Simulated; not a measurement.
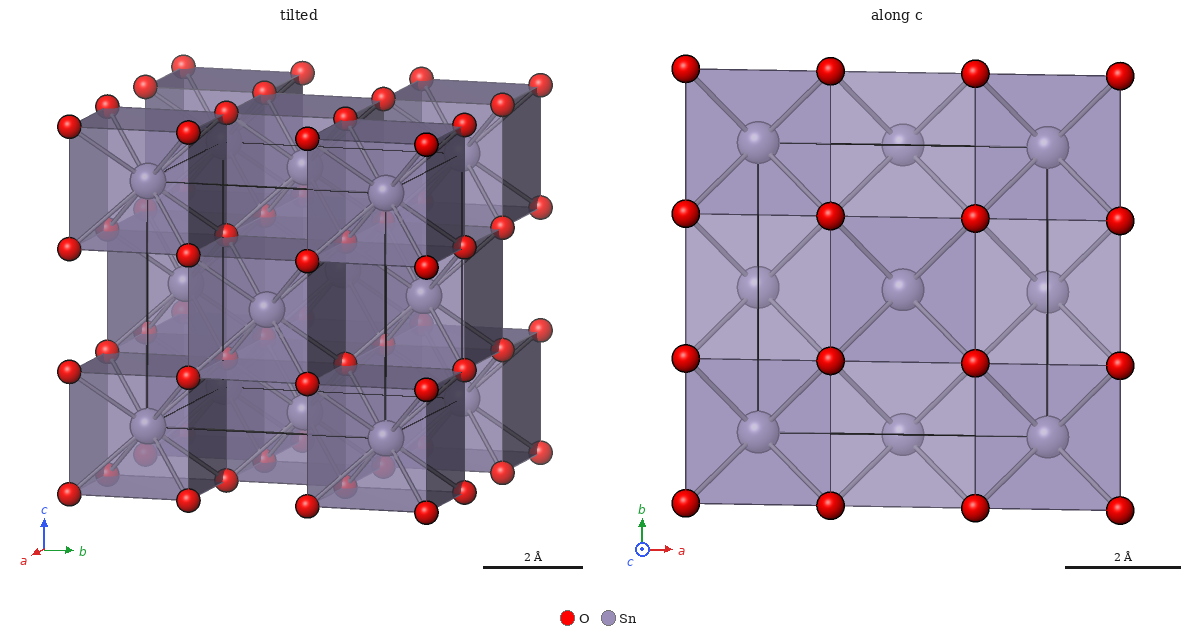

An orthographic polyhedral view of the structure, slightly off an axis and along the c axis. Atoms at the boundary of the drawn cell (a repeat of the simulation cell) (the box) are drawn once for each face, edge or corner they touch. Some atoms of the next cells are drawn as well.

SnO$_{2}$, a = 5.067 Å, b = 5.067 Å, c = 5.067 Å, α = 90.00°, β = 90.00°, γ = 90.96°. Strictly the space group is Immm (No. 71, within 0.01 Å). It is a distorted form of a face-centred cubic structure, space group Fm-3m (No. 225) within 0.25 Å: fluorite (CaF₂ type). The initial geometry was a structure type filled with these elements by a generator (whether the compound takes this form wasn't checked). The cell was then strained or its atoms displaced on purpose. An electronic-structure calculation with the program was run on it.

This one geometry was computed with an electronic-structure code (DFT, plane waves, PAW) at three levels of theory: HSE06, r2SCAN and PBE. It was relaxed with r2SCAN and then strained.

### Which level gives the highest pressure at this volume, and what does that say about its equilibrium volume?

Highest: PBE (9.3 GPa), which points to the largest equilibrium volume. Lowest, with the smallest volume: HSE06 (-2.6 GPa). Levels within 0.5 GPa of each other can't be told apart.

### How does the band gap change with the level of theory?

PBE: a gap of 0.29 eV, indirect; r2SCAN: a gap of 0.84 eV, indirect; HSE06: a gap of 1.69 eV, indirect.

### Collect the results in a table.

| level | cutoff (eV) | k-mesh of the run's cell | gap (eV) | pressure (GPa) |
| --- | --- | --- | --- | --- |
| HSE06 | 420 | 6×6×6 | 1.69 | -2.6 |
| r2SCAN | 500 | 8×8×8 | 0.84 | 0.1 |
| PBE | 420 | 8×8×8 | 0.29 | 9.3 |

Gaps are taken on the k-mesh or band path of each run.

Wall-clock times with 3 atoms in the input: PBE single point, 1.3 s; r2SCAN single point, 2.9 s; HSE06 single point, 37 s. They ran on 4 threads (processor not recorded). Launch command: `dft run input.yaml --threads 4 --pin off --max-ram 3686MiB --backend cpu --events-out ev --progress --plain --runs-dir out`. Each time covers all that its run computed. The program was a development build.
